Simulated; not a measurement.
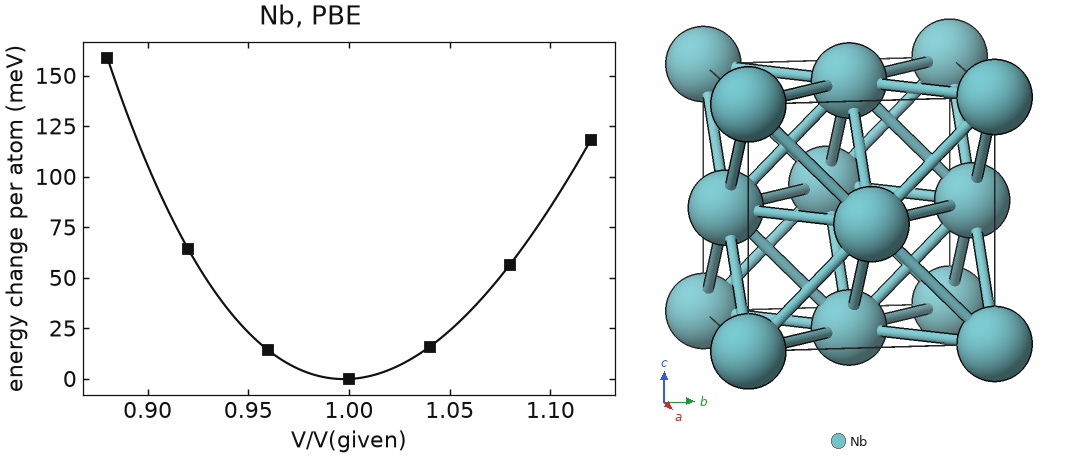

The plot gives the computed energy change per atom against V/V(given) for Nb, space group Fm-3m (No. 225). The conventional cell is drawn beside the plot.

Structure:
```
Nb
1.0
     0.00000    2.11017    2.11017
     2.11017    0.00000    2.11017
     2.11017    2.11017    0.00000
Nb
1
Direct
  0.00000 0.00000 0.00000
```

How it was computed, with an electronic-structure code: plane-wave DFT, scalar-relativistic PAW made under PBE with cores redone for the functional, no dispersion; the given relaxed cell is scaled uniformly, energy at zero smearing counts from the unscaled cell, pressure at the given Fermi-Dirac smearing is positive in compression. Level: PBE, spin-polarised. The state reached is without moments.

wave cutoff 420 eV; smearing width 0.05 eV; k mesh 14×14×14.

V(given) is 18.79 Å³/atom.

From this curve and the settings, what does the calculation give for the pressure at the same points?

The pressure falls from 25.75 GPa at V/V(given) 0.88 to −15.12 GPa at 1.12, and changes sign near 1.00.

| V/V(given) | pressure (GPa) |
| --- | --- |
| 0.88 | 25.75 |
| 0.92 | 15.26 |
| 0.96 | 6.72 |
| 1.00 | −0.32 |
| 1.04 | −6.18 |
| 1.08 | −11.06 |
| 1.12 | −15.12 |

Note: search for a lower magnetic state is off.

Time and hardware: 7 timed runs behind this (PBE equation of state) took 1 to 1.6 s of wall time each (median 1.3 s), on 2 threads of AMD EPYC 9R45 (Zen 5). Launch command: `dft run input.yaml --threads 2 --pin off --max-ram 6144MiB --backend cpu --events-out ev --progress --plain --runs-dir out`. The hosts were shared, and the program was a development build.
